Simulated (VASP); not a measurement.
# Si: a failed or faulty run and its cure

System: Si (4 atoms in the cell).
Method of the first run: DFT, plane waves, PAW, settings varied from a PBE run (VASP 6.6.1).

The structure was built on a prototype by a generator. Some settings of this run were made unusual or wrong on purpose. The geometry comes from this level: r2SCAN (a point of a series of strains). 

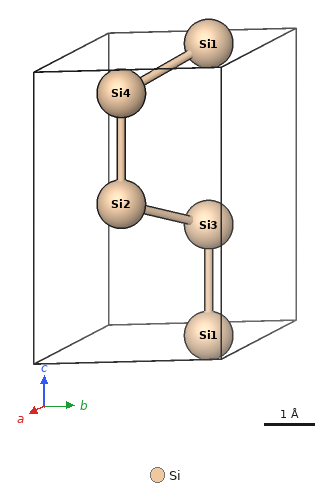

Figure 1. The structure (ball-and-stick view of the cell of the calculation, seen slightly off an axis; atoms are numbered from 1 in the order of the input). Near neighbours in the crystal (not all of them lie inside the picture): Si has 4 Si at 2.31 to 2.33 Å.

**INCAR, the first run**
```
ENCUT = 520.000000
SIGMA = 0.020000
EDIFF = 1.00e-07
GGA = PE
PREC = Accurate
IBRION = -1
ISIF = 2
ISMEAR = -1
NBANDS = 16
NSW = 0
LASPH = .TRUE.
LCHARG = .FALSE.
LWAVE = .FALSE.
LREAL = .FALSE.
NELM = 70
NELECT = 20
```

**KPOINTS, the first run**
```
KPOINTS created by Atomic Simulation Environment
0
Gamma
12 12 4
0 0 0
```

**POSCAR, the first run**
```
Si
 1.0000000000000000
     3.8321295590073570    0.0000000000000000    0.0000000000000000
    -1.9160647795036785    3.3187215486936292    0.0000000000000000
     0.0000000000000000    0.0000000000000000    6.0875681860000004
 Si
   4
Cartesian
 -0.0000000000000000  2.2124810324624193 -0.0138384338235808
  1.9160647795036783  1.1062405162312097  3.0299456591764198
 -0.0000000000000000  2.2124810324624193  2.2966765035735808
  1.9160647795036783  1.1062405162312097  5.3404605965735810
```

Command:
```bash
mpirun -np 1 vasp_std
```

Hardware: 1 CPU thread, shared host.

**OSZICAR and lines of OUTCAR (the first run)**
```
N       E                     dE             d eps       ncg     rms          rms(c)
DAV:   1     0.784316764218E+02    0.78432E+02   -0.83093E+03  1824   0.106E+03
DAV:   2     0.120524251062E+02   -0.66379E+02   -0.64169E+02  2472   0.157E+02
DAV:   3     0.955297591497E+01   -0.24994E+01   -0.24841E+01  2456   0.290E+01
DAV:   4     0.952816175007E+01   -0.24814E-01   -0.24799E-01  2256   0.363E+00
DAV:   5     0.952777923675E+01   -0.38251E-03   -0.38247E-03  2456   0.415E-01    0.909E+00
DAV:   6     0.927421639301E+01   -0.25356E+00   -0.27435E+00  2024   0.707E+00    0.494E+00
DAV:   7     0.942186631740E+01    0.14765E+00   -0.29425E-01  2456   0.268E+00    0.160E+00
DAV:   8     0.942609085300E+01    0.42245E-02   -0.19667E-02  2224   0.818E-01    0.239E-01
DAV:   9     0.942703458949E+01    0.94374E-03   -0.54486E-03  2064   0.351E-01    0.105E-01
DAV:  10     0.942708970560E+01    0.55116E-04   -0.17278E-04  2432   0.876E-02    0.591E-02
DAV:  11     0.942710231261E+01    0.12607E-04   -0.11568E-05  2248   0.178E-02    0.394E-02
DAV:  12     0.942710710520E+01    0.47926E-05   -0.19013E-05  2336   0.205E-02    0.698E-03
DAV:  13     0.942710708638E+01   -0.18817E-07   -0.67908E-07  2216   0.517E-03
   1 F= 0.94271071E+01 E0= 0.94293585E+01  d E =-.450287E-02
[... from OUTCAR:]
   NELECT =      20.0000    total number of electrons
 E-fermi :   8.2382
  free  energy   TOTEN  =         9.4271070864 eV
  energy  without entropy=        9.4316099583  energy(sigma->0) =        9.42935852
```

### What went wrong, and how is the input to be mended?

Some settings of this run were drawn to be unusual or wrong (NELM = 70; NELECT changed by +4 from the neutral count). It converged; results that depend on the unusual settings are not reference values.

A run of the same system that converges differs from this input as follows (lines with − go, lines with + come):
```diff
+NELM = 120
-NELM = 70
-NELECT = 20
```

**OSZICAR and lines of OUTCAR (the second run)**
```
N       E                     dE             d eps       ncg     rms          rms(c)
DAV:   1     0.276044317594E+02    0.27604E+02   -0.59847E+03  1824   0.821E+02
DAV:   2    -0.200699700497E+02   -0.47674E+02   -0.43280E+02  2472   0.124E+02
DAV:   3    -0.219304160283E+02   -0.18604E+01   -0.18460E+01  2456   0.229E+01
DAV:   4    -0.219514202952E+02   -0.21004E-01   -0.20999E-01  2256   0.314E+00
DAV:   5    -0.219517854224E+02   -0.36513E-03   -0.36509E-03  2456   0.388E-01    0.721E+00
DAV:   6    -0.216654930250E+02    0.28629E+00   -0.11737E-01  2176   0.163E+00    0.441E+00
DAV:   7    -0.215377095274E+02    0.12778E+00   -0.24110E-01  2232   0.244E+00    0.280E-01
DAV:   8    -0.215398617125E+02   -0.21522E-02   -0.17294E-02  2128   0.672E-01    0.116E-01
DAV:   9    -0.215403688726E+02   -0.50716E-03   -0.68490E-04  2416   0.152E-01    0.863E-02
DAV:  10    -0.215404896549E+02   -0.12078E-03   -0.11871E-04  2192   0.546E-02    0.143E-02
DAV:  11    -0.215404981021E+02   -0.84472E-05   -0.12035E-05  2360   0.185E-02    0.100E-02
DAV:  12    -0.215404998067E+02   -0.17046E-05   -0.17048E-06  2192   0.728E-03    0.188E-03
DAV:  13    -0.215404997832E+02    0.23436E-07   -0.29893E-07  2328   0.279E-03
   1 F= -.21540500E+02 E0= -.21540492E+02  d E =-.159230E-04
       N       E                     dE             ncg
DAV:   1     0.175923325331E+04   -0.24554E+04      224
DAV:   2     0.144632808244E+04   -0.31291E+03      304
DAV:   3     0.143556847153E+04   -0.10760E+02      328
DAV:   4     0.143544306463E+04   -0.12541E+00      272
DAV:   5     0.143544069171E+04   -0.23729E-02      296
DAV:   6     0.143544061790E+04   -0.73814E-04      280
DAV:   7     0.143544061719E+04   -0.71267E-06      312
DAV:   8     0.143544061717E+04   -0.14026E-07      208
[... from OUTCAR:]
   NELECT =      16.0000    total number of electrons
 E-fermi :   6.4628
  free  energy   TOTEN  =       -21.5404997832 eV
  energy  without entropy=      -21.5404838602  energy(sigma->0) =      -21.54049182
```

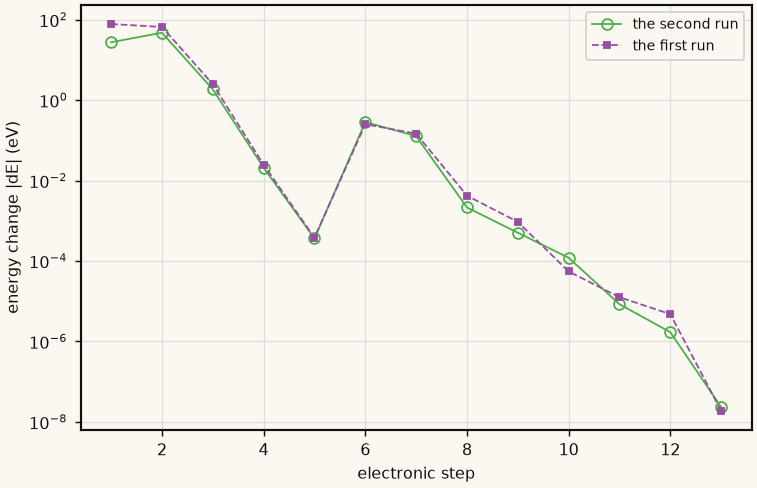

Figure 2. Convergence of the two runs: energy change |dE| against the electronic step. The second run takes 13 steps in all, and the first run takes 13.

**The two runs side by side**

```csv
quantity,the first run,the second run
outcome,converged,converged
free energy per atom (eV),2.3568,−5.3851
"energy per atom, smearing taken to zero (eV)",2.3573,−5.3851
gap on the mesh (eV),0.00,0.19
pressure (GPa),90.22,5.47
largest force (eV/Å),0.067,0.035
SCF iterations,13,13
irreducible k-points,57,57
```

The total energies belong to different systems, so their difference says nothing on which is more stable or more accurate. A gap of 0.19 eV opens on the mesh, where the first run has none. The pressure goes from 90.22 to 5.47 GPa. The largest force goes from 0.067 to 0.035 eV/Å. A charged cell is computed with a uniform neutralising background, so its energy and pressure depend on the cell and aren't those of a real crystal. The number of SCF iterations is the same.

Cost: of two timed runs behind this (inputs of 4 atoms), the shorter needed 60 s of wall time and the longer 62 s, on one MPI rank of Intel Xeon Platinum 8488C. For example: PBE single point, 60 s. The machines were shared with other jobs.
